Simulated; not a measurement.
## CoO: geometry relaxation (part 1 of 2)

System: CoO (P6₂22, 6 atoms in the cell).
Method: DFT PBE, scalar-relativistic, plane waves, PAW, no spin polarisation.

The structure was made by a generator, so it may or may not be a known phase. Figures and captions count atoms from 1; the log counts them from 0 in places.

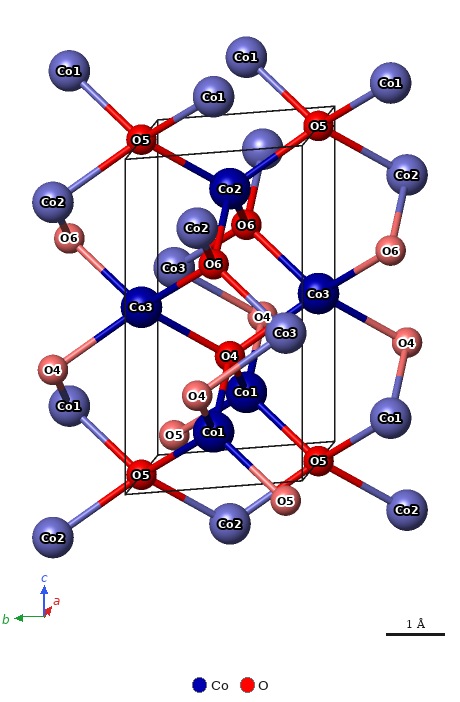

*The input geometry (ball-and-stick view of the cell of the calculation, seen at an oblique angle; neighbours outside the cell are drawn fainter; atoms are numbered from 1 in the order of the input).*

Near neighbours in the crystal (not all of them lie inside the picture): Co has 4 O at 1.92 Å; O has 4 Co at 1.92 Å.

## Key numbers

- outcome: converged
- space group (tolerance 0.01 Å): P6₂22 (180)
- electrons treated: 69
- free energy: −17076.1555 eV
- Fermi energy: 14.351 eV
- gap on the k-point mesh: none (metallic)
- pressure: 0.00 GPa
- final volume: 55.54 Å³
- largest force (length of the vector) at the end: under 0.001 eV/Å
- final cell: a = 3.288 Å, b = 3.288 Å, c = 5.933 Å, α = 90.00°, β = 90.00°, γ = 120.00°
- hardware: 1 thread of Arm Neoverse V2, 24 GiB of memory available, shared host
- wall time: 1.9 min
- peak memory: 0.4 GiB

The run has no spin polarisation, so a magnetic state may lie lower.

## Input
```yaml
crystal:
  lattice:
    - [3.2778555385, 0.0, 0.0]
    - [-1.6389277693, 2.8387061663, 0.0]
    - [0.0, 0.0, 5.9696775438]
  atoms:
    - { symbol: Co, position: [0.0, 0.5, 0.1666666667] }
    - { symbol: Co, position: [0.5, 0.5, 0.8333333333] }
    - { symbol: Co, position: [0.5, 0.0, 0.5] }
    - { symbol: O, position: [0.5, 0.5, 0.3333333333] }
    - { symbol: O, position: [0.5, 0.0, 0.0] }
    - { symbol: O, position: [0.0, 0.5, 0.6666666667] }
basis:
  ecutwfc: 420
kpoints:
  mp_grid: { grid: [12, 12, 6] }
hamiltonian:
  xc: pbe
scf:
  occupations: { method: gaussian, width: 0.1 }
output:
  forces: true
  stress: true
  eigenvalues: true
  write_density: true
  write_potential: true
  elf: true
  volumetric_format: npy
relax:
  adjacent_minimum: "off"
  f_tol: 0.01
  max_steps: 80
  cell: { stress_tol: 0.05 }
```

Launch command:
```bash
dft run input.yaml --threads 1 --pin off --max-ram 2560MiB --backend cpu --events-out ev --progress --plain --runs-dir out
```

## What the program printed
```
Engine: dft, aarch64-unknown-linux-gnu
Pseudopotentials: kind: paw
Pseudopotential: Co, paw, valence charge 17, recommended cutoff 420 eV (normal), Co.paw
Pseudopotential: O, paw, valence charge 6, recommended cutoff 420 eV (normal), O.paw
Functional definition: PBE
  parameter kappa = 0.804
  parameter beta = 0.06672455060314922
  exchange = pbe_x(kappa = kappa, mu = beta*pi^2/3)
  correlation = pbe_c(beta = beta)
Crystal: 6 atoms, lattice volume = 55.547 Å³
Basis set: ecut = 420 eV, 1099 PW (Γ), exchange–correlation on 48×48×80 points (8 copies of the dense FFT grid, shifted against one another)
Bands: 42, of which v1, the nominal top of the filled ones, is band 35 counted from 1 (34 counted from 0)
Symmetry: 12 space group operations
Space group: P6222 (ITA 180), of the structure as read, at distance tolerance 3.8e-5 Å
k-points: 76 of 864 (time reversal used)
Non-local potential: Co, projectors of the file, l = 0: 3, l = 1: 2, l = 2: 3, l = 3: 1
Non-local potential: O, projectors of the file, l = 0: 2, l = 1: 2, l = 2: 1
PAW form: soft (Blöchl's): semilocal exchange-correlation on the pseudo side does not see the compensation charge
PAW one-centre angular grid: Co, 590 points (default); XC on 64 Gauss nodes
PAW one-centre angular grid: O, 110 points (default); XC on 64 Gauss nodes
Initial density: superposition of atomic densities (neutral atoms: chi_scale 0, normalization atom), corrected by the library's trained network
Initial wavefunctions: pseudopotential atomic-orbital guess
Functional: x = pbe(κ = 0.804, μ = 0.2195149727645171), c = pbe(β = 0.06672455060314922)
SCF iter   1: F=—  HF=-17076.157086 eV  |F-HF|=—  |Δ(HF+E_count)|=         —  Δρ=1.06e-2  dr2=2.01e-2  ethr=1.77e-3  ⟨swp⟩=6.3  Hψ=11519  notcnv=0
preconditioner: auto → Kerker (q_TF=auto, 2.829 Å⁻¹)  [metal: Δε(μ)=0.004 eV  Ē_g=8.662 eV  σ=0.100 eV  W_gap=0.03  n_scr=22 (ndim 8)  ℏωp=33.4 eV  f_vac=0.000  D(μ)=7.90/eV (n_scr^D=134)]
SCF iter   2: F=—  HF=-17076.154968 eV  |F-HF|=—  |Δ(HF+E_count)|=   2.12e-3  Δρ=5.34e-3  dr2=5.80e-3  ethr=2.92e-5  ⟨swp⟩=1.3  Hψ=3993  notcnv=0
SCF iter   3: F=—  HF=-17076.154486 eV  |F-HF|=—  |Δ(HF+E_count)|=   4.81e-4  Δρ=1.19e-3  dr2=8.54e-4  ethr=8.40e-6  ⟨swp⟩=1.0  Hψ=3096  notcnv=0
SCF iter   4: F=—  HF=-17076.154418 eV  |F-HF|=—  |Δ(HF+E_count)|=   6.84e-5  Δρ=5.20e-4  dr2=1.62e-4  ethr=1.24e-6  ⟨swp⟩=2.0  Hψ=3857  notcnv=0
SCF iter   5: F=—  HF=-17076.154420 eV  |F-HF|=—  |Δ(HF+E_count)|=   2.37e-6  Δρ=1.57e-4  dr2=1.18e-5  ethr=2.35e-7  ⟨swp⟩=2.9  Hψ=5124  notcnv=0
SCF iter   6: F=—  HF=-17076.154443 eV  |F-HF|=—  |Δ(HF+E_count)|=   2.24e-5  Δρ=6.23e-5  dr2=8.32e-7  ethr=1.71e-8  ⟨swp⟩=2.0  Hψ=4279  notcnv=0
SCF iter   7: F=—  HF=-17076.154443 eV  |F-HF|=—  |Δ(HF+E_count)|=   2.70e-7  Δρ=3.41e-5  dr2=3.80e-7  ethr=1.21e-9  ⟨swp⟩=2.0  Hψ=5631  notcnv=0
SCF iter   8: F=-17076.154443 eV  HF=-17076.154443 eV  |F-HF|=5.09e-9  |Δ(HF+E_count)|=   4.80e-8  Δρ=9.22e-6  dr2=2.45e-8  ethr=1.45e-10  ⟨swp⟩=10.6  Hψ=21945  notcnv=0
SCF 1 converged in 8 iterations: F = -17076.154443 eV  dr2 = 2.45e-8
  greatest PAW one-centre occupation: 1.001 electrons in one spin orbital (limit 2), on the Co atom at site 1 (counted from 0), in its partial waves of l = 1
relax step   1: F+E_penalty+E_count = -17076.15444316 eV  Δ(F+E_penalty+E_count) = +0.000e0 eV  max|allowed force component| = 1.066e-17 eV/Å  Δτ_max = 0.0000 Å  P = +0.186 GPa  Ω = 55.547 Å³  (8 SCF iters, dr2 threshold 1.00e-7 eV, accepted)
Crystal: 6 atoms, lattice volume = 55.557 Å³
Initial density: handed on by an earlier stage of this run
Initial wavefunctions: those handed on with the density
iter 1 solved again at ethr=9.49e-8 eV; its pass at ethr=3.10e-3 eV (dr2=6.55e-5 eV) is discarded
SCF iter   1: F=—  HF=-17076.155079 eV  |F-HF|=—  |Δ(HF+E_count)|=         —  Δρ=6.20e-4  dr2=8.84e-5  ethr=9.49e-8  ⟨swp⟩=3.1  Hψ=14115  notcnv=0
preconditioner: auto → Kerker (q_TF=auto, 2.829 Å⁻¹)  [metal: Δε(μ)=0.002 eV  Ē_g=8.662 eV  σ=0.100 eV  W_gap=0.01  n_scr=22 (ndim 8)  ℏωp=33.4 eV  f_vac=0.000  D(μ)=7.79/eV (n_scr^D=134)]
SCF iter   2: F=—  HF=-17076.155072 eV  |F-HF|=—  |Δ(HF+E_count)|=   7.25e-6  Δρ=2.36e-4  dr2=1.40e-5  ethr=9.49e-8  ⟨swp⟩=2.0  Hψ=3932  notcnv=0
SCF iter   3: F=—  HF=-17076.155070 eV  |F-HF|=—  |Δ(HF+E_count)|=   1.60e-6  Δρ=7.51e-5  dr2=1.96e-6  ethr=2.03e-8  ⟨swp⟩=1.0  Hψ=3192  notcnv=0
iter 4 did not close the SCF: its close was put off for the readings that it lacked (scf_convergence_deferred on its scf_iter line)
SCF iter   4: F=-17076.155070 eV  HF=-17076.155070 eV  |F-HF|=3.21e-8  |Δ(HF+E_count)|=   1.31e-7  Δρ=2.46e-5  dr2=1.91e-7  ethr=2.84e-9  ⟨swp⟩=2.3  Hψ=4846  notcnv=0
iter 5 did not close the SCF: its close was put off for the readings that it lacked (scf_convergence_deferred on its scf_iter line)
SCF iter   5: F=-17076.155070 eV  HF=-17076.155070 eV  |F-HF|=5.85e-9  |Δ(HF+E_count)|=   1.69e-8  Δρ=9.20e-6  dr2=2.17e-8  ethr=2.77e-10  ⟨swp⟩=2.1  Hψ=4159  notcnv=0
SCF iter   6: F=-17076.155070 eV  HF=-17076.155070 eV  |F-HF|=2.04e-10  |Δ(HF+E_count)|=   2.03e-9  Δρ=2.21e-6  dr2=1.96e-9  ethr=3.14e-11  ⟨swp⟩=5.8  Hψ=19362  notcnv=0
SCF 2 converged in 6 iterations: F = -17076.155070 eV  dr2 = 1.96e-9
relax step   2: F+E_penalty+E_count = -17076.15507023 eV  Δ(F+E_penalty+E_count) = -6.271e-4 eV  max|allowed force component| = 1.149e-16 eV/Å  Δτ_max = 0.0000 Å  P = +0.065 GPa  Ω = 55.557 Å³  energy of the carried Pulay correction = -1.926e-5 eV  (6 SCF iters, dr2 threshold 6.00e-7 eV, accepted)
Crystal: 6 atoms, lattice volume = 55.517 Å³
Basis set: ecut = 420 eV, 1087 PW (Γ), exchange–correlation on 48×48×80 points (8 copies of the dense FFT grid, shifted against one another)
iter 1 solved again at ethr=2.19e-7 eV; its pass at ethr=3.10e-3 eV (dr2=1.51e-4 eV) is discarded
SCF iter   1: F=—  HF=-17076.155725 eV  |F-HF|=—  |Δ(HF+E_count)|=         —  Δρ=1.01e-3  dr2=2.23e-4  ethr=2.19e-7  ⟨swp⟩=3.0  Hψ=14350  notcnv=0
preconditioner: auto → Kerker (q_TF=auto, 2.829 Å⁻¹)  [metal: Δε(μ)=0.010 eV  Ē_g=8.660 eV  σ=0.100 eV  W_gap=0.05  n_scr=22 (ndim 8)  ℏωp=33.4 eV  f_vac=0.000  D(μ)=7.70/eV (n_scr^D=134)]
SCF iter   2: F=—  HF=-17076.155694 eV  |F-HF|=—  |Δ(HF+E_count)|=   3.03e-5  Δρ=3.91e-4  dr2=3.78e-5  ethr=2.19e-7  ⟨swp⟩=2.1  Hψ=4079  notcnv=0
SCF iter   3: F=—  HF=-17076.155690 eV  |F-HF|=—  |Δ(HF+E_count)|=   4.64e-6  Δρ=1.23e-4  dr2=5.36e-6  ethr=5.48e-8  ⟨swp⟩=1.0  Hψ=3192  notcnv=0
SCF iter   4: F=—  HF=-17076.155689 eV  |F-HF|=—  |Δ(HF+E_count)|=   4.07e-7  Δρ=4.44e-5  dr2=7.84e-7  ethr=7.76e-9  ⟨swp⟩=2.4  Hψ=5204  notcnv=0
iter 5 did not close the SCF: its close was put off for the readings that it lacked (scf_convergence_deferred on its scf_iter line)
SCF iter   5: F=-17076.155689 eV  HF=-17076.155689 eV  |F-HF|=1.87e-8  |Δ(HF+E_count)|=   2.92e-8  Δρ=1.65e-5  dr2=7.71e-8  ethr=1.14e-9  ⟨swp⟩=2.1  Hψ=3943  notcnv=0
SCF iter   6: F=-17076.155689 eV  HF=-17076.155689 eV  |F-HF|=1.74e-9  |Δ(HF+E_count)|=   4.87e-9  Δρ=4.53e-6  dr2=7.88e-9  ethr=1.12e-10  ⟨swp⟩=6.0  Hψ=19756  notcnv=0
SCF 3 converged in 6 iterations: F = -17076.155689 eV  dr2 = 7.88e-9
  greatest PAW one-centre occupation: 1.001 electrons in one spin orbital (limit 2), on the Co atom at site 2 (counted from 0), in its partial waves of l = 1
relax step   3: F+E_penalty+E_count = -17076.15568927 eV  Δ(F+E_penalty+E_count) = -6.190e-4 eV  max|allowed force component| = 7.830e-17 eV/Å  Δτ_max = 0.0000 Å  P = +0.099 GPa  Ω = 55.517 Å³  energy of the carried Pulay correction = +2.311e-4 eV  (6 SCF iters, dr2 threshold 3.17e-7 eV, accepted)
Crystal: 6 atoms, lattice volume = 55.562 Å³
iter 1 solved again at ethr=3.38e-9 eV; its pass at ethr=3.10e-3 eV (dr2=2.33e-6 eV) is discarded
SCF iter   1: F=—  HF=-17076.155458 eV  |F-HF|=—  |Δ(HF+E_count)|=         —  Δρ=9.37e-5  dr2=2.26e-6  ethr=3.38e-9  ⟨swp⟩=3.0  Hψ=14980  notcnv=0
preconditioner: auto → Kerker (q_TF=auto, 2.829 Å⁻¹)  [metal: Δε(μ)=0.010 eV  Ē_g=8.654 eV  σ=0.100 eV  W_gap=0.06  n_scr=22 (ndim 8)  ℏωp=33.4 eV  f_vac=0.000  D(μ)=7.73/eV (n_scr^D=134)]
SCF iter   2: F=—  HF=-17076.155466 eV  |F-HF|=—  |Δ(HF+E_count)|=   7.97e-6  Δρ=4.51e-5  dr2=8.86e-7  ethr=3.28e-9  ⟨swp⟩=1.0  Hψ=3192  notcnv=0
SCF iter   3: F=—  HF=-17076.155465 eV  |F-HF|=—  |Δ(HF+E_count)|=   1.09e-7  Δρ=1.59e-5  dr2=1.68e-7  ethr=1.28e-9  ⟨swp⟩=1.0  Hψ=3192  notcnv=0
iter 4 did not close the SCF: its close was put off for the readings that it lacked (scf_convergence_deferred on its scf_iter line)
SCF iter   4: F=-17076.155465 eV  HF=-17076.155465 eV  |F-HF|=2.52e-9  |Δ(HF+E_count)|=   1.12e-8  Δρ=4.89e-6  dr2=5.83e-9  ethr=2.43e-10  ⟨swp⟩=2.1  Hψ=4867  notcnv=0
iter 5 did not close the SCF: its close was put off for the readings that it lacked (scf_convergence_deferred on its scf_iter line)
SCF iter   5: F=-17076.155465 eV  HF=-17076.155465 eV  |F-HF|=4.00e-11  |Δ(HF+E_count)|=   3.86e-9  Δρ=1.51e-6  dr2=8.38e-10  ethr=8.45e-12  ⟨swp⟩=2.0  Hψ=5818  notcnv=0
SCF iter   6: F=-17076.155465 eV  HF=-17076.155465 eV  |F-HF|=1.49e-10  |Δ(HF+E_count)|=  2.40e-10  Δρ=6.66e-7  dr2=1.39e-10  ethr=1.21e-12  ⟨swp⟩=4.8  Hψ=16814  notcnv=0
SCF 4 converged in 6 iterations: F = -17076.155465 eV  dr2 = 1.39e-10
  greatest PAW one-centre occupation: 1.001 electrons in one spin orbital (limit 2), on the Co atom at site 0 (counted from 0), in its partial waves of l = 1
relax step   4: F+E_penalty+E_count = -17076.15546547 eV  Δ(F+E_penalty+E_count) = +2.238e-4 eV  max|allowed force component| = 1.084e-16 eV/Å  Δτ_max = 0.0000 Å  P = -0.083 GPa  Ω = 55.562 Å³  energy of the carried Pulay correction = +3.906e-6 eV  (6 SCF iters, dr2 threshold 3.11e-8 eV, accepted)
Crystal: 6 atoms, lattice volume = 55.543 Å³
iter 1 solved again at ethr=8.24e-10 eV; its pass at ethr=3.10e-3 eV (dr2=5.68e-7 eV) is discarded
SCF iter   1: F=—  HF=-17076.155560 eV  |F-HF|=—  |Δ(HF+E_count)|=         —  Δρ=3.68e-5  dr2=4.49e-7  ethr=8.24e-10  ⟨swp⟩=2.1  Hψ=12792  notcnv=0
preconditioner: auto → Kerker (q_TF=auto, 2.829 Å⁻¹)  [metal: Δε(μ)=0.010 eV  Ē_g=8.657 eV  σ=0.100 eV  W_gap=0.05  n_scr=22 (ndim 8)  ℏωp=33.4 eV  f_vac=0.000  D(μ)=7.73/eV (n_scr^D=134)]
SCF iter   2: F=—  HF=-17076.155568 eV  |F-HF|=—  |Δ(HF+E_count)|=   8.24e-6  Δρ=1.82e-5  dr2=1.62e-7  ethr=6.51e-10  ⟨swp⟩=1.0  Hψ=3192  notcnv=0
SCF iter   3: F=—  HF=-17076.155568 eV  |F-HF|=—  |Δ(HF+E_count)|=   1.61e-8  Δρ=7.45e-6  dr2=3.67e-8  ethr=2.35e-10  ⟨swp⟩=1.0  Hψ=3192  notcnv=0
iter 4 did not close the SCF: its close was put off for the readings that it lacked (scf_convergence_deferred on its scf_iter line)
SCF iter   4: F=-17076.155568 eV  HF=-17076.155568 eV  |F-HF|=7.13e-10  |Δ(HF+E_count)|=   1.20e-9  Δρ=2.18e-6  dr2=1.26e-9  ethr=5.32e-11  ⟨swp⟩=2.1  Hψ=3961  notcnv=0
iter 5 did not close the SCF: its close was put off for the readings that it lacked (scf_convergence_deferred on its scf_iter line)
SCF iter   5: F=-17076.155568 eV  HF=-17076.155568 eV  |F-HF|=3.27e-11  |Δ(HF+E_count)|=  9.90e-10  Δρ=7.56e-7  dr2=2.28e-10  ethr=1.83e-12  ⟨swp⟩=2.0  Hψ=5822  notcnv=0
SCF iter   6: F=-17076.155568 eV  HF=-17076.155568 eV  |F-HF|=5.82e-11  |Δ(HF+E_count)|=  8.37e-11  Δρ=4.85e-7  dr2=5.35e-11  ethr=1.00e-12  ⟨swp⟩=4.2  Hψ=16149  notcnv=0
SCF 5 converged in 6 iterations: F = -17076.155568 eV  dr2 = 5.35e-11
relax step   5: F+E_penalty+E_count = -17076.15556829 eV  Δ(F+E_penalty+E_count) = -1.028e-4 eV  max|allowed force component| = 1.151e-16 eV/Å  Δτ_max = 0.0000 Å  P = +0.000 GPa  Ω = 55.543 Å³  energy of the carried Pulay correction = +1.016e-4 eV  (6 SCF iters, accepted)
Initial wavefunctions: pseudopotential atomic-orbital guess (no wavefunctions were taken with the density)
iter 1 solved again at ethr=8.14e-8 eV; its pass at ethr=3.10e-3 eV (dr2=5.62e-5 eV) is discarded
SCF iter   1: F=—  HF=-17076.155224 eV  |F-HF|=—  |Δ(HF+E_count)|=         —  Δρ=2.90e-4  dr2=1.12e-6  ethr=8.14e-8  ⟨swp⟩=3.8  Hψ=19657  notcnv=0
preconditioner: auto → Kerker (q_TF=auto, 2.829 Å⁻¹)  [metal: Δε(μ)=0.010 eV  Ē_g=8.657 eV  σ=0.100 eV  W_gap=0.06  n_scr=22 (ndim 8)  ℏωp=33.4 eV  f_vac=0.000  D(μ)=7.73/eV (n_scr^D=134)]
SCF iter   2: F=—  HF=-17076.155421 eV  |F-HF|=—  |Δ(HF+E_count)|=   1.97e-4  Δρ=1.48e-4  dr2=2.90e-7  ethr=1.62e-9  ⟨swp⟩=1.8  Hψ=4299  notcnv=0
SCF iter   3: F=—  HF=-17076.155482 eV  |F-HF|=—  |Δ(HF+E_count)|=   6.13e-5  Δρ=3.19e-6  dr2=2.20e-9  ethr=4.20e-10  ⟨swp⟩=2.5  Hψ=4551  notcnv=0
SCF iter   4: F=—  HF=-17076.155482 eV  |F-HF|=—  |Δ(HF+E_count)|=   2.09e-9  Δρ=7.73e-7  dr2=8.20e-11  ethr=3.19e-12  ⟨swp⟩=2.6  Hψ=5924  notcnv=0
iter 5 did not close the SCF: its close was put off for the readings that it lacked (scf_convergence_deferred on its scf_iter line)
SCF iter   5: F=-17076.155482 eV  HF=-17076.155482 eV  |F-HF|=1.82e-11  |Δ(HF+E_count)|=  2.29e-10  Δρ=2.04e-7  dr2=1.07e-11  ethr=1.00e-12  ⟨swp⟩=1.0  Hψ=3192  notcnv=0
iter 6 did not close the SCF: its close was put off for the readings that it lacked (scf_convergence_deferred on its scf_iter line)
SCF iter   6: F=-17076.155482 eV  HF=-17076.155482 eV  |F-HF|=0.00e0  |Δ(HF+E_count)|=  1.82e-11  Δρ=5.12e-8  dr2=1.37e-12  ethr=1.00e-12  ⟨swp⟩=1.0  Hψ=3192  notcnv=0
iter 7 did not close the SCF: its close was put off for the readings that it lacked (scf_convergence_deferred on its scf_iter line)
SCF iter   7: F=-17076.155482 eV  HF=-17076.155482 eV  |F-HF|=3.64e-12  |Δ(HF+E_count)|=  3.64e-12  Δρ=1.72e-8  dr2=1.34e-13  ethr=1.00e-12  ⟨swp⟩=1.0  Hψ=3192  notcnv=0
iter 8 did not close the SCF: its close was put off for the readings that it lacked (scf_convergence_deferred on its scf_iter line)
SCF iter   8: F=-17076.155482 eV  HF=-17076.155482 eV  |F-HF|=0.00e0  |Δ(HF+E_count)|=  3.64e-12  Δρ=1.11e-8  dr2=1.91e-14  ethr=1.00e-12  ⟨swp⟩=1.0  Hψ=3192  notcnv=0
SCF iter   9: F=-17076.155482 eV  HF=-17076.155482 eV  |F-HF|=3.64e-12  |Δ(HF+E_count)|=  7.28e-12  Δρ=2.53e-9  dr2=2.74e-15  ethr=1.00e-12  ⟨swp⟩=2.9  Hψ=9609  notcnv=0
SCF 6 converged in 9 iterations: F = -17076.155482 eV  dr2 = 2.74e-15
relax step   6: F+E_penalty+E_count = -17076.15548187 eV  Δ(F+E_penalty+E_count) = +8.642e-5 eV  max|allowed force component| = 1.159e-16 eV/Å  Δτ_max = 0.0000 Å  P = -0.001 GPa  Ω = 55.543 Å³  stress off target by 5.92e-2 GPa  SCF on the basis re-selected at this cell (its energy is not comparable with the rows above)  (9 SCF iters)
basis re-selected at this cell: Δ(F+E_penalty+E_count) = +8.642e-5 eV, ΔP = -0.001 GPa vs the last step (what re-selecting the basis moved, of the pressure what is left beyond the Pulay correction that the steps carried, after the strain that the cell walked since its last selection, with what the two solves' SCF thresholds leave and, on support functions, any second-order correction that the steps lacked; it is no measure of the basis error at this ecutwfc). This SCF's stress stands 5.92e-2 GPa from its target on what of the cell is left free (relax.cell.stress_tol is 5.00e-2 GPa) and its largest allowed force component is 1.16e-16 eV/Å (relax.f_tol is 1.00e-2 eV/Å): not within both, so this SCF does not close the relaxation
Crystal: 6 atoms, lattice volume = 55.538 Å³
iter 1 solved again at ethr=3.57e-9 eV; its pass at ethr=3.10e-3 eV (dr2=2.46e-6 eV) is discarded
```
